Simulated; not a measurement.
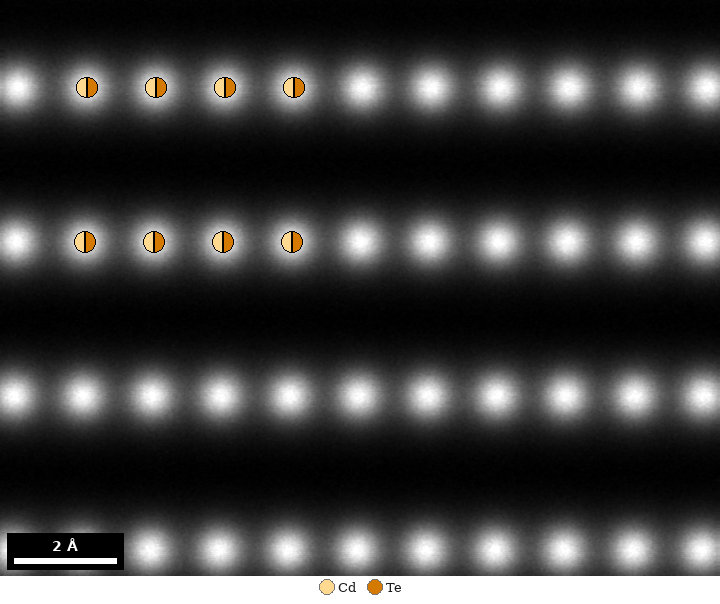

Integrated-DPC-like image of CdTe (Fm-3m, No. 225) along [210]. Simulated as the projected potential of neutral atoms (B = 0.5 Å²) blurred by a 0.50 Å probe, the thin-sample limit of integrated differential phase contrast. Shot noise and a slight drift were added. Atomic positions: a calculation's starting geometry.

Coloured dots in one corner mark the columns of the model.

Q: Describe what the image shows.

A: The columns repeat on a rectangular net of 1.34 × 3.00 Å (plane group p2mm). All columns are alike (Te + Cd). The shortest distance between visible columns is 1.34 Å in projection. Along the beam the structure repeats every 13.41 Å (by the cell; the image doesn't show it).

The PBEsol single point behind this (2 atoms in its input) took 3.4 s on 4 threads (processor not recorded). The program was a development build.
